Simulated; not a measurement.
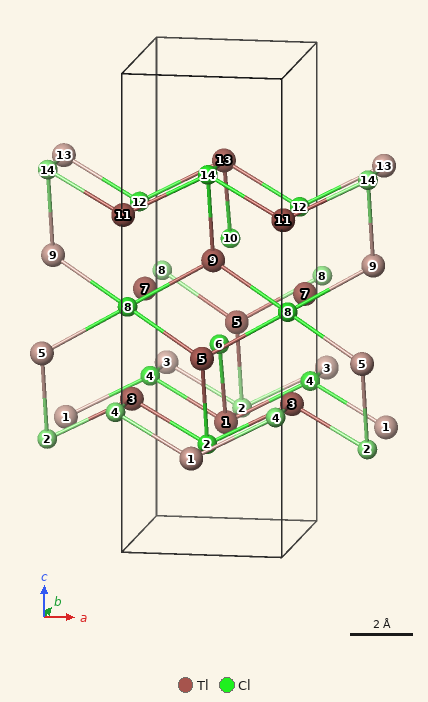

Fig. 1: The structure (ball-and-stick view of the cell of the calculation, with the vacuum cut short, seen slightly off an axis; neighbours outside the cell are drawn fainter; atoms are numbered from 1 in the order of the input). An atom can appear more than once, as a periodic image.

# Band-structure calculation, with input and output: TlCl (part 1 of 2)

- system: TlCl (slab, 14 atoms in the cell)
- method: DFT PBEsol, spin-orbit coupling, plane waves, PAW

It belongs to a series of runs on one base structure; here: bands of the relaxed slab with spin-orbit coupling. Figures and captions count atoms from 1; the log counts them from 0 in places.

### Output
```
scf.n_extra_bands = 68 over 140 filled bands (N_el = 140.0): the run solves 208 bands
Engine: dft, aarch64-unknown-linux-gnu
Pseudopotentials: kind: paw_fr
Pseudopotential: Tl, paw_fr, valence charge 13, recommended cutoff 420 eV (normal), Tl.paw#standard-fr
Pseudopotential: Cl, paw_fr, valence charge 7, recommended cutoff 420 eV (normal), Cl.paw#standard-fr
Functional definition: PBEsol
  exchange = pbesol_x
  correlation = pbesol_c
non-collinear run that drives no moment, with spin-orbit: no starting moment large enough to seed its density (crystal.atoms[].spin), no starting occupations that ask for one, no magnetisation constraint and no magnetic field, so the semilocal B_xc is pinned to zero
Crystal: 14 atoms, lattice volume = 843.340 Å³
Basis set: ecut = 420 eV, 16377 PW (Γ), exchange–correlation on 72×90×324 points (8 copies of the dense FFT grid, shifted against one another)
Bands: 208, of which v1, the nominal top of the filled ones, is band 140 counted from 1 (139 counted from 0)
Symmetry: 2 space group operations + 2 with time reversal
Space group: Pm (ITA 6), of the structure as read, at distance tolerance 9.4e-5 Å
k-points: 9 of 20 (time reversal used)
Projection manifold: j_resolved (fully-relativistic pseudo-atomic orbitals)
Non-local potential: Tl, projectors of the file, l = 0: 2, l = 1: 4, l = 2: 4, l = 3: 2
Non-local potential: Cl, projectors of the file, l = 0: 2, l = 1: 4, l = 2: 4
PAW form: soft (Blöchl's): semilocal exchange-correlation on the pseudo side does not see the compensation charge
PAW frozen core: Tl, regenerated for the run's functional, and the local potential with it (the file was generated under x = pbe(κ = 0.804, μ = 0.2195149727645171), c = pbe(β = 0.06672455060314922))
PAW frozen core: Cl, regenerated for the run's functional, and the local potential with it (the file was generated under x = pbe(κ = 0.804, μ = 0.2195149727645171), c = pbe(β = 0.06672455060314922))
PAW one-centre angular grid: Tl, 590 points (default); XC on 64 Gauss nodes
PAW one-centre angular grid: Cl, 110 points (default); XC on 64 Gauss nodes
Initial density: superposition of atomic densities (neutral atoms: chi_scale 0, normalization atom)
Initial wavefunctions: pseudopotential atomic-orbital guess
Functional: x = pbesol(κ = 0.804, μ = 0.12345679012345678), c = pbesol(β = 0.046)
SCF iter   1: F=—  HF=-86754.024427 eV  |F-HF|=—  |Δ(HF+E_count)|=         —  Δρ=1.78e-2  dr2=7.44e0  dr2_m=0.00e0 (ungated)  ethr=3.10e-3  |M|=0.00e0 ∫|m|=0.00e0 μB  |m|>n=0.0e0 m-floor=0.0e0 τ_xc=0.0e0  β_m=0.30  p=-0.000 e·Å  D=-1.49e-10 V/Å  ΔV_dip=0.00 eV  dr2_dipole=9.63e-8  V_vac-E_F(+/−)=6.05/6.05 eV  ⟨swp⟩=6.0  Hψ=8259  notcnv=0  defer=292
efield: sawtooth ramp at fractional position 0.9800 (placed from the atoms, in the widest stretch of the axis that holds none; the zero of the levels goes with the place), width 0.0400; the density the first Hamiltonian is built on has a dipole p = -0.000 e·Å; the dipole correction subtracts the counter field D = -1.49e-10 V/Å, which shifts the + side's vacuum level by +0.00 eV against the − side's; the planar-averaged density in the ramp window peaks in size at 1.3e-7 e/Å³
preconditioner: auto → Resta (q_TF=auto, 2.023 Å⁻¹)  ε∞=2.3  [insulator: Δε(μ)=2.512 eV  Ē_g=13.494 eV  σ=0.050 eV  W_gap=1.00  n_scr=120 (ndim 8)  ℏωp=15.1 eV  f_vac=0.508  D(μ)=0.00/eV (n_scr^D=0)  ε∞_Penn≈2.3  vacuum switching on, ρ_ref=1.3e-2 e/Å³]
spin=Noncollinear: Resta preconditioning applied to the charge; magnetization (m_x, m_y, m_z) channels mix plain (no charge-response kernel on spin).
SCF iter   2: F=—  HF=-86752.085555 eV  |F-HF|=—  |Δ(HF+E_count)|=    1.94e0  Δρ=9.00e-3  dr2=2.01e0  dr2_m=0.00e0 (ungated)  ethr=3.10e-3  |M|=0.00e0 ∫|m|=0.00e0 μB  |m|>n=0.0e0 m-floor=0.0e0 τ_xc=0.0e0  β_m=0.45  p=0.000 e·Å  D=2.49e-5 V/Å  ΔV_dip=-0.00 eV  dr2_dipole=9.57e-12  V_vac-E_F(+/−)=5.60/5.60 eV  ⟨swp⟩=2.2  Hψ=2618  notcnv=0  defer=564
SCF iter   3: F=—  HF=-86751.454781 eV  |F-HF|=—  |Δ(HF+E_count)|=   6.31e-1  Δρ=3.91e-3  dr2=1.22e-1  dr2_m=0.00e0 (ungated)  ethr=1.44e-3  |M|=0.00e0 ∫|m|=0.00e0 μB  |m|>n=0.0e0 m-floor=0.0e0 τ_xc=0.0e0  β_m=0.70  p=0.000 e·Å  D=1.69e-5 V/Å  ΔV_dip=-0.00 eV  dr2_dipole=4.21e-8  V_vac-E_F(+/−)=5.07/5.07 eV  ⟨swp⟩=2.2  Hψ=2380  notcnv=0  defer=562
SCF iter   4: F=—  HF=-86751.443275 eV  |F-HF|=—  |Δ(HF+E_count)|=   1.15e-2  Δρ=7.53e-4  dr2=1.33e-2  dr2_m=0.00e0 (ungated)  ethr=8.74e-5  |M|=0.00e0 ∫|m|=0.00e0 μB  |m|>n=0.0e0 m-floor=0.0e0 τ_xc=0.0e0  β_m=0.63  p=0.001 e·Å  D=1.19e-4 V/Å  ΔV_dip=-0.00 eV  dr2_dipole=1.36e-6  V_vac-E_F(+/−)=4.88/4.88 eV  ⟨swp⟩=2.1  Hψ=3004  notcnv=0  defer=564
SCF iter   5: F=—  HF=-86751.441345 eV  |F-HF|=—  |Δ(HF+E_count)|=   1.93e-3  Δρ=2.68e-4  dr2=1.46e-3  dr2_m=0.00e0 (ungated)  ethr=9.47e-6  |M|=0.00e0 ∫|m|=0.00e0 μB  |m|>n=0.0e0 m-floor=0.0e0 τ_xc=0.0e0  β_m=0.66  p=-0.000 e·Å  D=-4.22e-5 V/Å  ΔV_dip=0.00 eV  dr2_dipole=5.69e-7  V_vac-E_F(+/−)=4.89/4.88 eV  ⟨swp⟩=2.0  Hψ=2478  notcnv=0  defer=564
SCF iter   6: F=—  HF=-86751.441499 eV  |F-HF|=—  |Δ(HF+E_count)|=   1.54e-4  Δρ=1.01e-4  dr2=1.28e-4  dr2_m=0.00e0 (ungated)  ethr=1.04e-6  |M|=0.00e0 ∫|m|=0.00e0 μB  |m|>n=0.0e0 m-floor=0.0e0 τ_xc=0.0e0  β_m=0.73  p=0.000 e·Å  D=7.48e-5 V/Å  ΔV_dip=-0.00 eV  dr2_dipole=1.87e-7  V_vac-E_F(+/−)=4.85/4.85 eV  ⟨swp⟩=2.9  Hψ=2548  notcnv=0  defer=564
SCF iter   7: F=—  HF=-86751.441521 eV  |F-HF|=—  |Δ(HF+E_count)|=   2.19e-5  Δρ=2.89e-5  dr2=1.15e-5  dr2_m=0.00e0 (ungated)  ethr=9.16e-8  |M|=0.00e0 ∫|m|=0.00e0 μB  |m|>n=0.0e0 m-floor=0.0e0 τ_xc=0.0e0  β_m=0.69  p=-0.000 e·Å  D=-2.28e-5 V/Å  ΔV_dip=0.00 eV  dr2_dipole=2.83e-7  V_vac-E_F(+/−)=4.86/4.85 eV  ⟨swp⟩=2.2  Hψ=1960  notcnv=0  defer=564
SCF iter   8: F=—  HF=-86751.441783 eV  |F-HF|=—  |Δ(HF+E_count)|=   2.62e-4  Δρ=6.71e-6  dr2=8.54e-7  dr2_m=0.00e0 (ungated)  ethr=8.23e-9  |M|=0.00e0 ∫|m|=0.00e0 μB  |m|>n=0.0e0 m-floor=0.0e0 τ_xc=0.0e0  β_m=0.70  p=0.000 e·Å  D=7.16e-5 V/Å  ΔV_dip=-0.00 eV  dr2_dipole=1.62e-7  V_vac-E_F(+/−)=4.85/4.85 eV  ⟨swp⟩=2.0  Hψ=2791  notcnv=0  defer=564
SCF iter   9: F=—  HF=-86751.441783 eV  |F-HF|=—  |Δ(HF+E_count)|=   3.28e-7  Δρ=3.52e-6  dr2=2.99e-7  dr2_m=0.00e0 (ungated)  ethr=7.14e-11  |M|=0.00e0 ∫|m|=0.00e0 μB  |m|>n=0.0e0 m-floor=0.0e0 τ_xc=0.0e0  β_m=0.64  p=-0.000 e·Å  D=-2.81e-6 V/Å  ΔV_dip=0.00 eV  dr2_dipole=1.27e-7  V_vac-E_F(+/−)=4.85/4.85 eV  ⟨swp⟩=24.4  Hψ=17834  notcnv=0
SCF iter  10: F=-86751.441783 eV  HF=-86751.441783 eV  |F-HF|=3.20e-10  |Δ(HF+E_count)|=   3.10e-9  Δρ=1.36e-6  dr2=1.97e-8  dr2_m=0.00e0 (ungated)  ethr=7.14e-11  |M|=0.00e0 ∫|m|=0.00e0 μB  |m|>n=0.0e0 m-floor=0.0e0 τ_xc=0.0e0  p=0.000 e·Å  D=3.60e-5 V/Å  ΔV_dip=-0.00 eV  dr2_dipole=2.19e-9  V_vac-E_F(+/−)=4.85/4.85 eV  ⟨swp⟩=9.9  Hψ=12257  notcnv=0
SCF 1 converged in 10 iterations: F = -86751.441783 eV  dr2 = 1.97e-8
  greatest PAW one-centre occupation: 0.966 electrons in one spin orbital (limit 2), on the Tl atom at site 0 (counted from 0), in its partial waves of l = 2
```

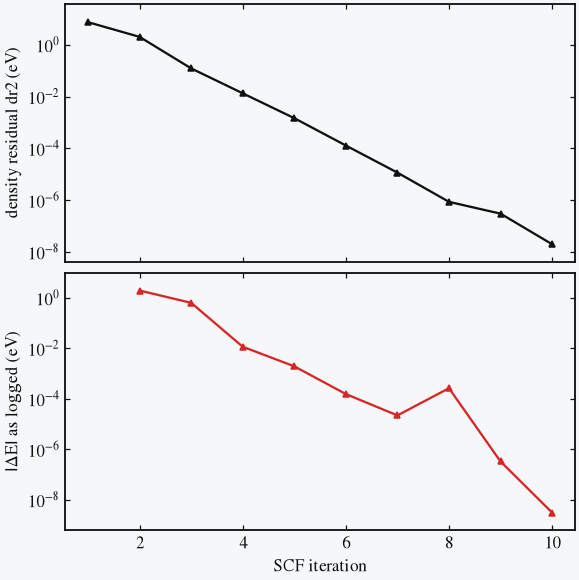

Fig. 2: Convergence of the self-consistent field: density residual dr2 and size of the energy change against the SCF iteration. The residual falls at every step.

```
NSCF: frozen V_eff on 49 k-points
efield: sawtooth ramp at fractional position 0.9800 (kept from the solve that this one continues, or follows in the run), width 0.0400; the density the first Hamiltonian is built on has a dipole p = 0.000 e·Å; the dipole correction subtracts the counter field D = 3.60e-5 V/Å, which shifts the + side's vacuum level by -0.00 eV against the − side's; the planar-averaged density in the ramp window peaks in size at 1.3e-7 e/Å³
WARN: The output density's exchange-correlation potential varies sharply where the density is thin. Do not read a vacuum level from v_tot or v_xc, or from such a field of the output density. On a cell that repeats whose density bears no net charge and no dipole along the vacuum's axis use v_es (v_loc + v_h of the components); under efield.dipole_correction with no amplitude use v_es + v_field, which holds any external_charges[].barrier, or the levels of the report's work_function block, which leave it out; under a non-zero efield.amplitude the vacuum is tilted and has no level; on a cell that repeats and bears such a dipole with no correction it is tilted too, and efield.dipole_correction with no amplitude gives each side of its ramp a level where efield: is served; in a cell that repeats whose density bears a net charge (total_charge, or a fill off its count) it is curved and has none; of a slab under crystal.periodic whose density bears no net charge use v_es, which has a level on each side, short of where the two are joined; of another it falls or rises all the way out and has none; of a slab beside external_charges read slab_vacuum_level instead, which it has where they leave it neutral. The grid or the basis barely resolves most such structure, and the values can differ between equally converged runs; as a rule a tighter scf.convergence.dr2_threshold does not remove it. Where the density itself ripples (under the LDA too) a higher basis.ecutwfc lessens it. The files hold the spikes' plane waves up to the density's cutoff. Files: v_tot_of_output_density and the like, and their columns of v_z.tsv (output.write_potential); v_xc_of_output_density and the like, and their columns of v_comp_z.tsv (output.write_potential_components). Measured: with its Gaussian average of σ = 0.25 Å subtracted twice, the exchange-correlation potential is over 0.1 eV at 62 of the grid points where the equally averaged density (valence and model cores) is under 1e-3 e/Å³, and 0.141 eV at the most among them, at an averaged density of 8.6e-4 e/Å³. The input density's (outcome.potential() and, of a run that writes arrays, v_tot and v_xc) is over 0.1 eV, so measured, at 61 points of its own thin density, 0.141 eV at the most. See output.write_potential in the manual, Limitations
SCF converged after 10 iterations
Magnetization: |M| = 0.0000 μB,  M = (+0.0000, +0.0000, +0.0000) μB
Absolute magnetization: 0.0000 μB (∫|m|)
  site 0: m = (+0.0000, +0.0000, +0.0000) μB, |m| = 0.0000 μB  (R = 1.25 Å)
  site 1: m = (+0.0000, +0.0000, +0.0000) μB, |m| = 0.0000 μB  (R = 1.25 Å)
  site 2: m = (+0.0000, +0.0000, +0.0000) μB, |m| = 0.0000 μB  (R = 1.27 Å)
  site 3: m = (+0.0000, +0.0000, +0.0000) μB, |m| = 0.0000 μB  (R = 1.27 Å)
  site 4: m = (+0.0000, +0.0000, +0.0000) μB, |m| = 0.0000 μB  (R = 1.32 Å)
  site 5: m = (+0.0000, +0.0000, +0.0000) μB, |m| = 0.0000 μB  (R = 1.27 Å)
  site 6: m = (+0.0000, +0.0000, +0.0000) μB, |m| = 0.0000 μB  (R = 1.34 Å)
  site 7: m = (+0.0000, +0.0000, +0.0000) μB, |m| = 0.0000 μB  (R = 1.32 Å)
  site 8: m = (+0.0000, +0.0000, +0.0000) μB, |m| = 0.0000 μB  (R = 1.32 Å)
  site 9: m = (+0.0000, +0.0000, +0.0000) μB, |m| = 0.0000 μB  (R = 1.27 Å)
  site 10: m = (+0.0000, +0.0000, +0.0000) μB, |m| = 0.0000 μB  (R = 1.27 Å)
  site 11: m = (+0.0000, +0.0000, +0.0000) μB, |m| = 0.0000 μB  (R = 1.27 Å)
  site 12: m = (+0.0000, +0.0000, +0.0000) μB, |m| = 0.0000 μB  (R = 1.25 Å)
  site 13: m = (+0.0000, +0.0000, +0.0000) μB, |m| = 0.0000 μB  (R = 1.25 Å)
Free energy (F): -86751.441783 eV
Harris-Foulkes:  -86751.441783 eV  (|F-HF|=3.20e-10)
Internal energy: -86751.441783 eV  (E = F + TS)
E sigma→0 (E₀):  -86751.441783 eV
Fermi energy:    0.178710 eV
Dipole field:    D = 0.000005 V/Å  (p = 0.000025 e·Å, saw-weighted, corrected)
Work function:   Φ+ = 4.8532 eV   Φ− = 4.8534 eV
Levels:          The Fermi level and band energies are counted from a zero that moves with the ramp; work functions are not
--- Per-component energies (eV) ---
  E_band       = -1085.910772
  E_kinetic    = 3445.014947
  E_local      = -73853.415393  (includes V_loc(G=0)·N_el)
  E_nonlocal   = 2435.063388
  E_hartree    = 35298.778499
  E_xc         = -2343.350337
  E_vxc        = -1844.244925  (∫ρ·V_xc dr)
  E_paw        = -74846.576831  (= ΣΔE_a)
  E_vpaw       = -1865.878979  (= ΣTr[D̂ρ^β])
  E_aug_tail   = 0.000891  (compensation charges beyond the density's cutoff)
  E_efield     = 0.000000  (sawtooth field / dipole correction)
  E_vefield    = -0.000000  (∫n·V_field dr)
  E_ewald      = 23112.139040
  E_core_change = 0.904012  (= ΣΔE_core)
  E_smearing   = -0.000000  (= −TS)
  E_closure    = -0.000000  (closes the sum)
  Σ components = -86751.441783   (vs F -86751.441783, Δ=0.00e0)
--- Forces (eV/Å), atoms counted from 1 ---
  atom   1  Tl    -0.00000000     0.02816416     0.02239755
  atom   2  Cl     0.00000000    -0.03073769     0.03028365
  atom   3  Tl     0.00000000    -0.01878828    -0.00514676
  atom   4  Cl    -0.00000000    -0.00069050    -0.00348959
  atom   5  Tl     0.00000000     0.00734208    -0.00423054
  atom   6  Cl     0.00000000     0.00622230     0.00469414
  atom   7  Tl    -0.00000000    -0.00002900    -0.00022829
  atom   8  Cl     0.00000000     0.00001701     0.00024842
  atom   9  Tl    -0.00000000    -0.00732000     0.00377493
  atom  10  Cl     0.00000000    -0.00622390    -0.00424068
  atom  11  Tl     0.00000000     0.01881382     0.00486431
  atom  12  Cl     0.00000000     0.00066383     0.00374571
  atom  13  Tl     0.00000000    -0.02817828    -0.02265424
  atom  14  Cl    -0.00000000     0.03074422    -0.03001918
  max |Σ_I F_I| component: 5.74e-7 eV/Å
--- Band table (eV; the first three rows and the last of 9) ---
  k-point 0: bands = ["-14.6022", "-14.6022", "-14.4187", "-14.4187", "-14.3336", "-14.3336", "-14.1637", "-14.1637", "-14.0980", "-14.0980", "-13.9032", "-13.9032", "-13.9017", "-13.9017", "-11.7441", "-11.7441", "-11.7293", "-11.7293", "-11.7197", "-11.7197", "-11.7152", "-11.7152", "-11.6800", "-11.6800", "-11.6711", "-11.6711", "-11.6559", "-11.6559", "-11.6459", "-11.6459", "-11.5666", "-11.5666", "-11.5603", "-11.5603", "-11.5191", "-11.5191", "-11.5066", "-11.5066", "-11.4891", "-11.4891",
      "-11.4763", "-11.4763", "-9.6084", "-9.6084", "-9.5828", "-9.5828", "-9.5683", "-9.5683", "-9.5606", "-9.5606", "-9.5339", "-9.5339", "-9.5285", "-9.5285", "-9.5060", "-9.5060", "-9.4977", "-9.4977", "-9.4773", "-9.4773", "-9.4667", "-9.4667", "-9.4375", "-9.4375", "-9.4352", "-9.4352", "-9.3753", "-9.3753", "-9.3722", "-9.3722", "-9.3637", "-9.3637", "-9.3531", "-9.3531", "-9.3287", "-9.3287", "-9.3007", "-9.3007", "-9.2983", "-9.2983",
      "-9.2782", "-9.2782", "-9.2664", "-9.2664", "-5.5974", "-5.5974", "-5.5791", "-5.5791", "-5.1492", "-5.1492", "-4.9084", "-4.9084", "-4.7101", "-4.7101", "-4.6044", "-4.6044", "-4.1834", "-4.1834", "-3.8098", "-3.8098", "-3.4918", "-3.4918", "-3.3595", "-3.3595", "-2.9826", "-2.9826", "-2.8787", "-2.8787", "-2.8227", "-2.8227", "-2.8158", "-2.8158", "-2.5882", "-2.5882", "-2.4069", "-2.4069", "-2.3374", "-2.3374", "-2.2872", "-2.2872",
      "-2.1776", "-2.1776", "-2.1751", "-2.1751", "-2.1716", "-2.1716", "-2.0514", "-2.0514", "-1.9827", "-1.9827", "-1.8937", "-1.8937", "-1.7026", "-1.7026", "-1.6670", "-1.6670", "-1.3293", "-1.3293", "-1.1497", "-1.1497", "2.2980", "2.2980", "2.4810", "2.4810", "2.8779", "2.8779", "2.9157", "2.9157", "3.2279", "3.2279", "3.3693", "3.3693", "3.4524", "3.4524", "3.7381", "3.7381", "4.1331", "4.1331", "4.2051", "4.2051",
      "4.3913", "4.3913", "4.7278", "4.7278", "4.7983", "4.7983", "4.8722", "4.8722", "5.0079", "5.0079", "5.3436", "5.3436", "5.4440", "5.4440", "5.6059", "5.6059", "6.0038", "6.0038", "6.1575", "6.1575", "6.2158", "6.2158", "6.4969", "6.4969", "6.7318", "6.7318", "7.2168", "7.2168", "7.4366", "7.4366", "7.5517", "7.5517", "7.7177", "7.7177", "7.8252", "7.8252", "8.0794", "8.0794", "8.1296", "8.1296",
      "8.3884", "8.3884", "8.3903", "8.3903", "8.4720", "8.4720", "8.7469", "8.7469"]
```

The PBEsol single point with spin-orbit coupling behind this (14 atoms in its input) needed 34 min on 4 threads of Arm Neoverse V1, with a peak memory of 9.1 GiB. Command: `dft run input.yaml --threads 4 --pin off --max-ram 10240MiB --backend cpu --events-out ev --progress --plain --runs-dir out`. The host was shared, and the program was a development build.
